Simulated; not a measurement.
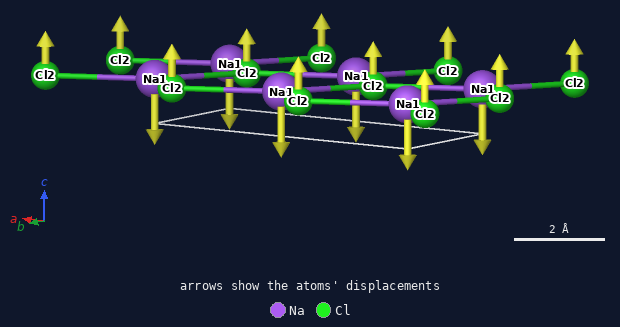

One vibrational mode of a free-standing layer of NaCl (a generated structure) at the zone centre. The yellow arrows are the displacements of the atoms (eigenvector over the root of the mass), of arbitrary overall length and sign. A ball-and-stick model of the 2 × 1 repeat of the cell, outlined in the plane, without the vacuum, seen from a free direction.

Method: DFT PBE, scalar-relativistic, plane waves, PAW. Set-up: plane-wave cutoff 420 eV; k-point mesh 6 × 6 × 1; occupations fixed; no spin polarisation.

Frequencies are those without the non-analytic (LO–TO) term.

Give the symmetry, activity and frequency of this mode.

This is the A₂″ mode at 120 cm⁻¹, the lowest optical level, infrared-active by symmetry. The Na sublattice moves against the Cl sublattice, along c of the drawn cell; the Cl–Na bond lengths don't change to first order, so for these it is a bending, tilting or sliding motion; the kinetic energy is shared as Na 61 %, Cl 39 %.

The PBE phonon run behind this took 2.4 min (wall time) on one thread of Arm Neoverse V2, with a peak memory of 0.95 GiB. Command: `dft run input.yaml --threads 1 --pin off --max-ram 2048MiB --backend cpu --events-out ev --progress --plain --runs-dir out`. The host was shared, so the time is rough. The program was a development build.
